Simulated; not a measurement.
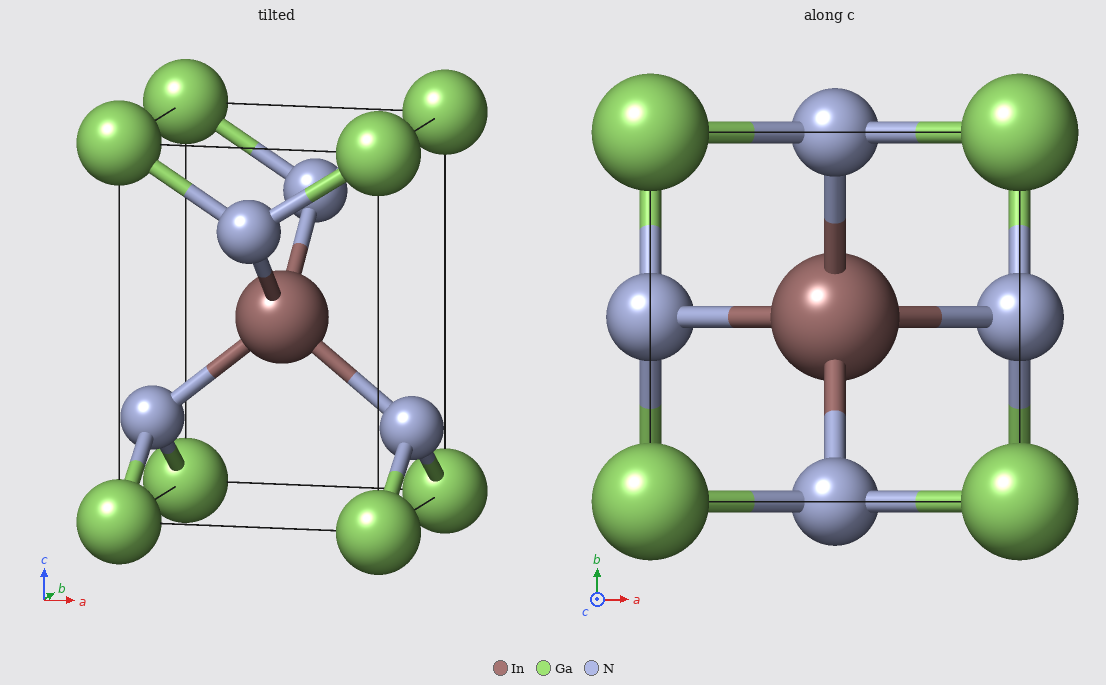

Ball-and-stick drawing of the structure, looking slightly off an axis and along the c axis. The frame is the conventional unit cell; atoms at its boundary are shown with their periodic copies. Cell: a = 3.38 Å, b = 3.38 Å, c = 4.84 Å, α = 90.00°, β = 90.00°, γ = 90.00°.

It goes back to a structure type filled with these elements by a generator (whether the compound takes this form wasn't checked). Earlier steps of the study, as a rule a relaxation of our own, may have changed the cell and positions, so they can lie some per cent off the listed ones. It was run through an electronic-structure code as a DFT input.

Question: Characterise what is shown.

Answer: The stoichiometry is InGaN$_{2}$. Space group P-4m2 (No. 115), lattice primitive tetragonal. The cell comprises 1 formula unit: 1 In, 1 Ga, 2 N. Each In atom has four N in a distorted tetrahedral arrangement at about 2.2 Å around it. Around each Ga lie four N in a distorted tetrahedral arrangement at about 2.0 Å. About every N there are two In and two Ga in a distorted tetrahedral arrangement (about 2.2 Å to In, 2.0 Å to Ga). The bonds build a three-dimensional framework.

All computed values are from the program, DFT PBE, scalar-relativistic, plane waves, PAW. Settings: an energy cutoff of 420 eV, a 10×10×8 k-point grid, Gaussian smearing of 0.01 eV, no spin polarisation.

Question: Metal or not?

Answer: A semiconductor at this level, with a gap of 0.19 eV, direct.

Question: What net charge does each kind of atom have (Bader)?

Answer: In +1.42 e; Ga +1.53 e; N -1.48 e.

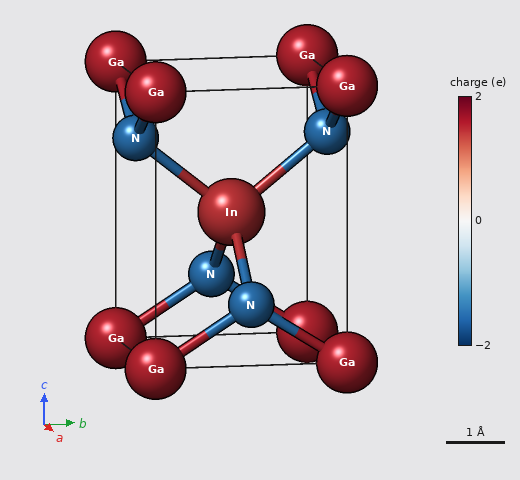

The atoms coloured by those charges. The run's cell of 4 atoms is drawn.

Question: Is this an equilibrium geometry for the method given?

Answer: Yes. All forces vanish to within 0.01 eV/Å. The pressure is 0.0 GPa, close to zero.

Cost: the PBE single point behind this (4 atoms in its input) took 2.8 min (wall time) on one thread of Intel Xeon at 2.5 GHz (Skylake/Cascade Lake), with a peak memory of 0.47 GiB. The command was `dft run input.yaml --threads 1 --pin off --max-ram 2560MiB --backend cpu --events-out ev --progress --plain --runs-dir out`. The host was shared, so the time is rough. The program was a development build.
